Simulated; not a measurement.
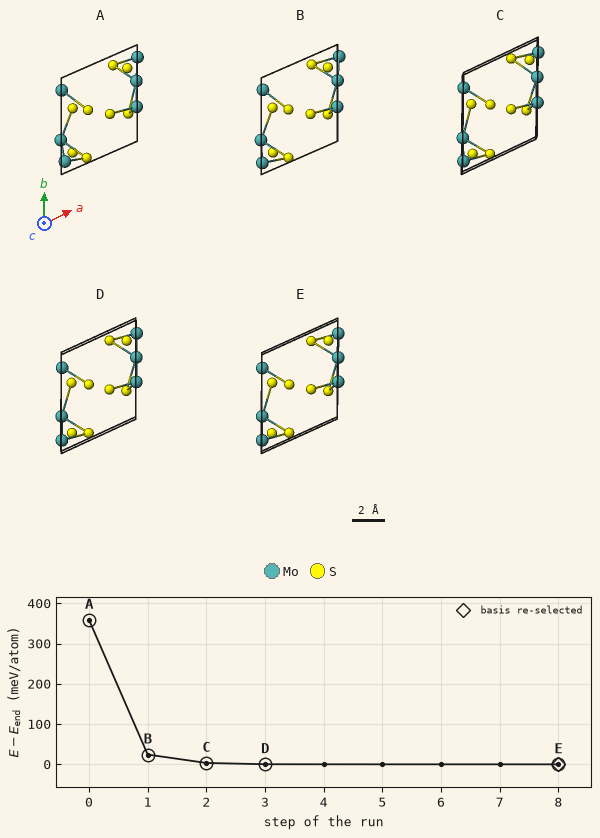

Frames of a relaxation of a crystal of MoS2 (built on the SiS2-72 type type), marked on the history of the run. The picture is a ball-and-stick view of the cell of the calculation, reduced to other axes, seen along the c axis. Lengths and directions refer to the drawn axes.

Case: shaken.

The calculation used DFT, PBEsol, plane waves, PAW. Settings: plane-wave cutoff 420 eV; k-point mesh 4 × 4 × 4; occupations fermi dirac; smearing width 0.05 eV; no spin polarisation; cell and atoms relaxed; force threshold 0.01 eV/Å; at most 120 steps.

Question: Describe the path.

Answer: A Mo atom moves most relative to the cell: 0.25 Å roughly along [−2 −1 1]. By element the largest moves are Mo 0.25 Å, S 0.20 Å. The drawn cell changes as follows: a 5.503 → 5.561 Å (+1.0 %), b 6.221 → 6.368 Å (+2.4 %), c 10.139 → 10.265 Å (+1.2 %), α 83.9° → 82.4°, β 74.6° → 73.8°, γ 65.6° → 64.4°; the volume changes by +3.3 %. Among the contacts that change: Mo–S 1.900 → 2.262 Å, Mo–S 1.948 → 2.263 Å, Mo–S 2.554 → 2.262 Å, Mo–S 2.073 → 2.262 Å. Bond angles that change, for instance: Mo–Mo–S 112.9° → 128.6°, Mo–Mo–S 117.8° → 129.0°, Mo–Mo–Mo 170.3° → 179.8°. The space group (tolerance 0.01 Å) goes from P1 (No. 1) to C2/c (No. 15). After 7 accepted moves (8 points after the start) the energy has fallen by 359 meV per atom. Largest force component: 8.7 eV/Å at the start, 0.0011 eV/Å at the end. The pressure goes from 9.62 to 0.00 GPa. The SCF was repeated once at an unchanged geometry on a basis and grid sized afresh for the cell, which shifted the energy by 0.1 meV per atom at most. Cost: 2.1 min on 1 × NVIDIA H100 80GB HBM3 with 2 threads of AMD EPYC 7R13 Processor (Zen 3), on a shared host, peak memory 1.3 GiB. Energy changes below include the shifts from bases selected anew. From step 0 to 1: a Mo atom moves most (0.19 Å), volume +1.9 %, energy −335 meV per atom. From step 1 to 2: an S atom moves most (0.20 Å), volume −0.5 %, energy −20.8 meV per atom. From step 2 to 3: an S atom moves most (0.13 Å), volume +0.6 %, energy −3.2 meV per atom. From step 3 to 8: S atoms move most (0.04 Å), volume +1.4 %, energy −0.3 meV per atom.

```csv
step,"E − E(0), meV/atom","largest force component, eV/Å","pressure, GPa","volume, Å³/atom",note
0,0.00,8.7411,9.62,25.392,
1,-334.70,1.3964,-0.59,25.869,
2,-355.53,0.2515,0.65,25.740,
3,-358.73,0.0135,0.08,25.884,
4,-358.86,0.0188,-0.01,25.969,
5,-358.95,0.0163,-0.01,26.118,
6,-358.95,0.0253,-0.02,26.253,
7,-358.96,0.0011,0.00,26.237,
8,-359.01,0.0011,0.00,26.237,"same geometry, new basis"
```
